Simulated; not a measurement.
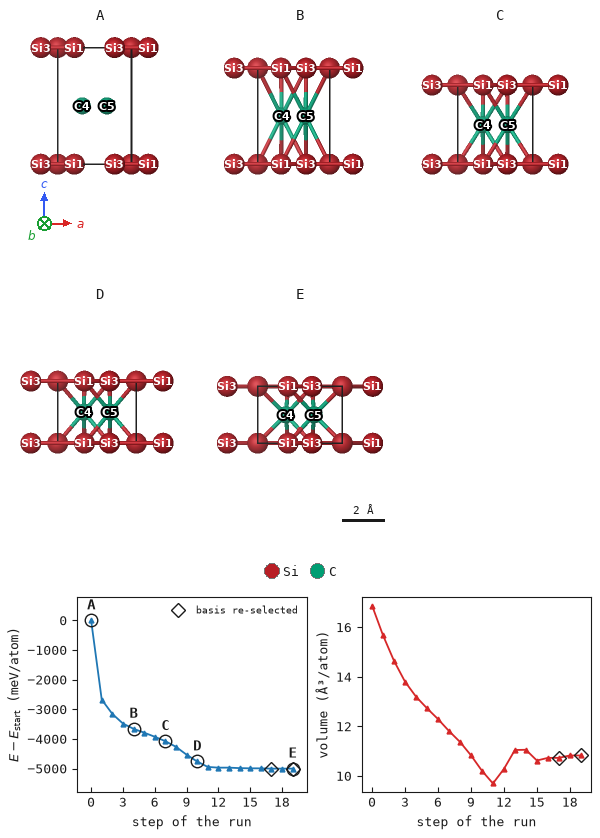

Frames of a relaxation of a crystal of Si$_{3}$C$_{2}$ (a generated structure, set up in P-62m) (coarse preliminary run), marked on the history of the run. The picture is a ball-and-stick view of the cell of the calculation, seen along the b axis.

The calculation used an electronic-structure code, DFT PBE, scalar-relativistic, plane waves, PAW. Settings: plane-wave cutoff 420 eV; k-point mesh 6 × 6 × 4; occupations gaussian; smearing width 0.1 eV; no spin polarisation; cell and atoms relaxed; force threshold 0.04 eV/Å; at most 70 steps.

**Describe the path.**

After 17 accepted moves (19 points after the start) the energy has fallen by 4999 meV per atom. The largest force component goes from 43 to 0.0093 eV/Å. The pressure goes from 59.54 to −0.06 GPa. At 2 points the geometry stayed and the basis and grid were re-selected for the new cell (energy shift of 8.7 meV per atom at most each time). The largest moves relative to the cell, 0.63 Å, are those of Si atoms. C stays in place. The volume changes by −35.8 %, with a = b 4.145 → 4.756 Å (+14.7 %), c 5.670 → 2.764 Å (−51.3 %). Among the contacts that change: Si–Si 5.670 → 2.764 Å, Si–Si 1.633 → 2.958 Å, C–Si 3.278 → 2.060 Å, Si–Si 2.851 → 2.647 Å. New near contacts form: C–Si (3.28 → 2.06 Å). Near contacts open: Si–Si (1.63 → 2.96 Å). The space group stays P-62m (No. 189). Energy changes below include the shifts from bases selected anew. From step 0 to 4: Si atoms move most (0.40 Å), volume −21.8 %, energy −3656 meV per atom. From step 4 to 7: Si atoms move most (0.06 Å), volume −10.5 %, energy −417 meV per atom. From step 7 to 10: volume −13.6 %, energy −685 meV per atom. From step 10 to 19: Si atoms move most (0.09 Å), volume +6.0 %, energy −241 meV per atom.

```
step  E − E(0), meV/atom  largest force component, eV/Å  pressure, GPa  volume, Å³/atom                      note
   0                0.00                        42.6350          59.54           16.875                          
   1            -2670.44                        12.8659          14.70           15.670                          
   2            -3153.00                         7.3564           7.01           14.642                          
   3            -3477.65                         3.3926           2.68           13.805                          
   4            -3655.82                         1.2360           1.12           13.201                          
   5            -3786.08                         0.3724           0.39           12.733                          
   6            -3923.36                         0.2311           0.22           12.298                          
   7            -4073.21                         0.1239           1.39           11.816                          
   8            -4262.88                         0.4217           1.94           11.376                          
   9            -4528.24                         0.5709           1.99           10.835                          
  10            -4758.47                         0.2116           6.36           10.213                          
  11            -4941.79                         0.1020          14.08            9.701                          
  12            -4966.81                         0.7490           2.10           10.285                          
  13            -4966.03                         0.3827           2.85           11.050                          
  14            -4982.34                         0.2512          -2.16           11.059                          
  15            -4989.29                         0.1285           0.42           10.625                          
  16            -4990.21                         0.0124           0.12           10.733                          
  17            -4998.91                         0.0058           0.88           10.733  same geometry, new basis
  18            -4999.14                         0.0092          -0.07           10.829                          
  19            -4999.28                         0.0093          -0.06           10.829  same geometry, new basis
```

Run time: the PBE cell relaxation behind this (5 atoms in its input) took 1.7 min of wall time on one thread of Arm Neoverse N1, with a peak memory of 0.38 GiB. The command was `dft run input.yaml --threads 1 --pin off --max-ram 2560MiB --backend cpu --events-out ev --progress --plain --runs-dir out`. The host was shared, so the time is rough. The program was a development build.
